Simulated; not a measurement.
## Electronic structure of RbH₂N in real space

The calculation's input:

```
crystal:
  lattice:
    - [4.79144416, -2.6900109, 0.0]
    - [4.79144416, 2.6900109, 0.0]
    - [-3.04410547, 0.0, 4.695832]
  atoms:
    - { symbol: Rb, position: [0.76660065, 0.23453597, 0.81047121] }
    - { symbol: Rb, position: [0.23453597, 0.76660065, 0.31047121] }
    - { symbol: H, position: [0.4521755, 0.13719291, 0.60848722] }
    - { symbol: H, position: [0.03581102, 0.95236364, 0.6028749] }
    - { symbol: H, position: [0.13719291, 0.4521755, 0.10848722] }
    - { symbol: H, position: [0.95236364, 0.03581102, 0.1028749] }
    - { symbol: "N", position: [0.62977118, 0.54911814, 0.61451868] }
    - { symbol: "N", position: [0.54911814, 0.62977118, 0.11451868] }
kpoints:
  mp_grid: { grid: [6, 6, 4] }
hamiltonian:
  xc: pbesol
scf:
  occupations: { method: fermi_dirac, width: 0.03 }
relax:
  f_tol: 0.01
  cell: {}
  max_steps: 120
output:
  write_density: true
  write_potential: true
  elf: true
  volumetric_format: npy
```

Launched as:

```sh
dft run input.yaml --threads 4 --pin off --max-ram 4608MiB --backend cpu --events-out ev --progress --plain --runs-dir out
```

The fields are those of the relaxed geometry.

Space group Cm (the run itself found Cc); a cell that goes back to a database of computed crystals (as listed there, or changed since), not necessarily the ambient phase; started from the VO2F-9 prototype, which need not be the ambient phase.

Theory: DFT, PBEsol, plane waves, PAW.

Core electrons are frozen (PAW), and the valence fields are smoothed inside the atomic spheres.

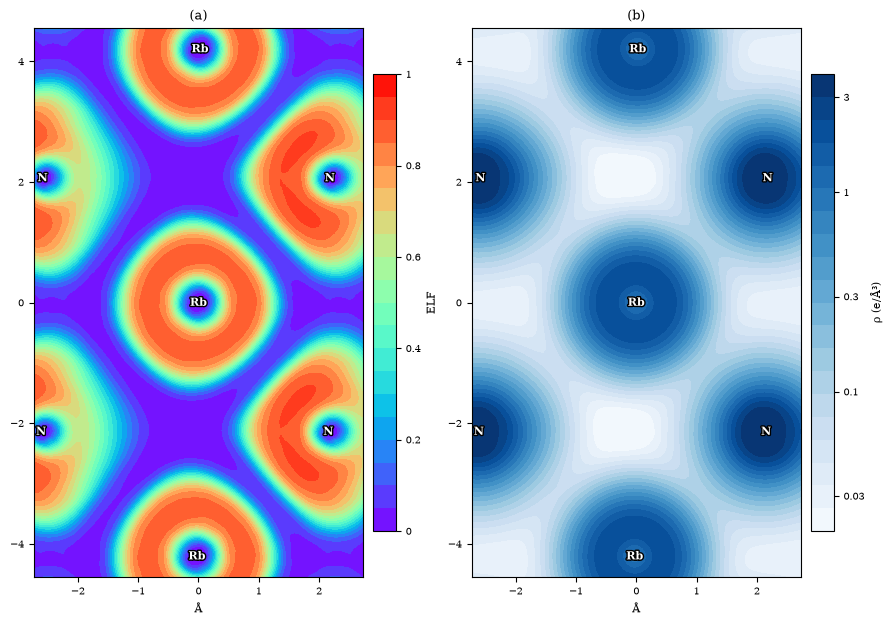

Figure 1. (a) ELF; (b) valence charge density (pseudo) on the (11̄0) plane of the calculation cell.

### Describe what can be read from this map.

- The section cuts through Rb and N sites.
- Rb–N (3.00 Å): ρ is about 0.12 e/Å³ halfway; the ELF is about 0.05 at the midpoint (a largely ionic contact).
- Rb–N (3.31 Å): ρ at the midpoint is about 0.07 e/Å³; the ELF is about 0.05 at the midpoint; a largely ionic contact.
- Rb–N (3.38 Å): the density is about 0.06 e/Å³ at the midpoint; the ELF is about 0.05 at the midpoint; a largely ionic contact.
- Between the atoms the lowest density in this plane is 0.02 e/Å³.
- The features right at Rb lie inside the PAW spheres, where the map follows smoothed inner orbitals and isn't to be read closely.

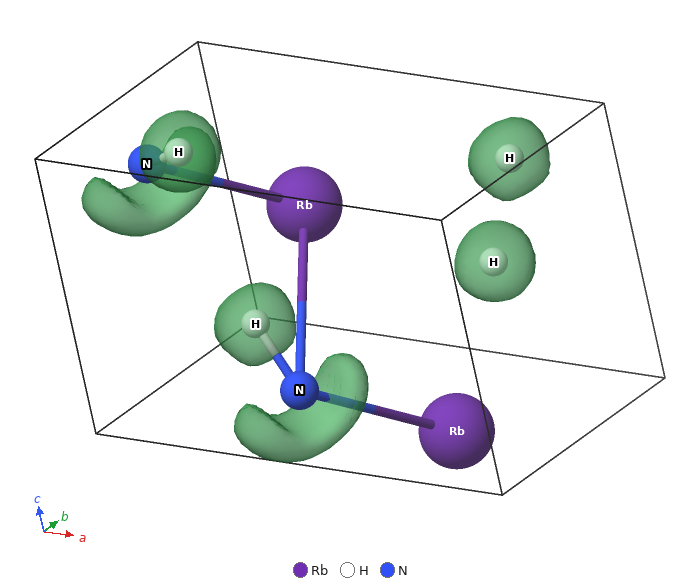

Figure 2. Isosurface of the ELF at 0.85 (green), seen slightly off an axis. Core shells and regions of very low density are left out. Sticks mark near contacts.

### What do the ELF domains correspond to?

At this value the surface marks out four regions around hydrogen nuclei and two regions wrapped around N (the valence shell of each), counted in one cell of 8 atoms. Any copies at cell faces, edges or corners count once. Along the contacts the grid gives the following. N–H (1.04 Å): the ELF climbs to about 1 towards the hydrogen, as it does in any bond to H (an ordinary covalent bond to hydrogen).

### Does the calculation give a band gap?

It is gapped, with a Kohn–Sham gap of 2.4 eV at the computed k-points, an upper bound to the gap of this method.

Cost: the PBEsol relaxation behind this (8 atoms in its input) took 2.6 min of wall time on 4 threads of Arm Neoverse V1, with a peak memory of 0.47 GiB. The host was shared, and the program was a development build.
